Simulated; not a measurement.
System: La, space group Pm-3m (No. 221).

Structure:
```
CELL_PARAMETERS angstrom
3.38585 0.00000 0.00000
0.00000 3.38585 0.00000
0.00000 0.00000 3.38585
ATOMIC_POSITIONS crystal
La 0.00000 0.00000 0.00000
```

One of the inputs:
```
crystal:
  lattice:
    - [3.340092983, 0.0, 0.0]
    - [0.0, 3.340092983, 0.0]
    - [0.0, 0.0, 3.340092983]
  atoms:
    - { symbol: La, position: [0.0, 0.0, 0.0] }
hamiltonian:
  xc: rpbe
  pseudopotentials:
    kind: paw
    paw:
      La: "pseudopotentials/La.paw"
basis:
  ecutwfc: 420
  fft_grid_basis: typed
kpoints:
  mp_grid: { grid: [11, 11, 11], shift: [0, 0, 0] }
magnetization:
  spin_polarized: false
scf:
  occupations: { method: fermi_dirac, width: 0.1 }
  lower_state_search: "off"
output:
  stress: true
```

Launched with:
```bash
dft run input.yaml --threads 2 --pin off --max-ram 5120MiB --backend cpu --events-out ev --progress --plain --runs-dir out
```

Computed with an electronic-structure code: plane-wave DFT, scalar-relativistic PAW made under PBE with cores redone for the functional, no dispersion; the given relaxed cell is scaled uniformly, energy at zero smearing counts from the unscaled cell, pressure at the given Fermi-Dirac smearing is positive in compression. Level: RPBE, no spin polarisation.

- wave cutoff: 420 eV
- smearing width: 0.1 eV
- k mesh: 11×11×11

V(given) is 38.82 Å³/atom; the printed pressures vanish at a volume slightly off the minimum of the energy fit, as a finite basis (Pulay stress) and smearing make them.

Describe the result: the energy change per atom and pressure against V/V(given). The V/V(given) takes the values 0.88, 0.92, 0.96, 1.00, 1.04, 1.08, 1.12.

A third-order Birch–Murnaghan fit gives V0 = 38.63 Å³/atom, B0 = 20.5 GPa and B′ = 3.8. The energy change per atom is 40.12 meV at V/V(given) 0.88 and 32.04 meV at 1.12; the lowest computed point is at V/V(given) 1.00 (0.00 meV), in a single well. The pressure falls from 3.35 GPa at V/V(given) 0.88 to −1.82 GPa at 1.12, and changes sign near 1.00.

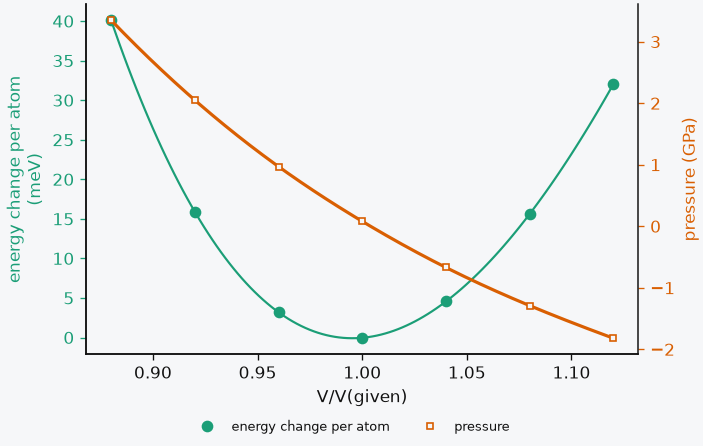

Run times: 7 timed runs behind this (RPBE equation of state) took 0.57 to 0.81 s of wall time each (median 0.6 s), on 2 threads of Intel Xeon Platinum 8488C (Sapphire Rapids). The hosts were shared, so the times are rough. The program was a development build.
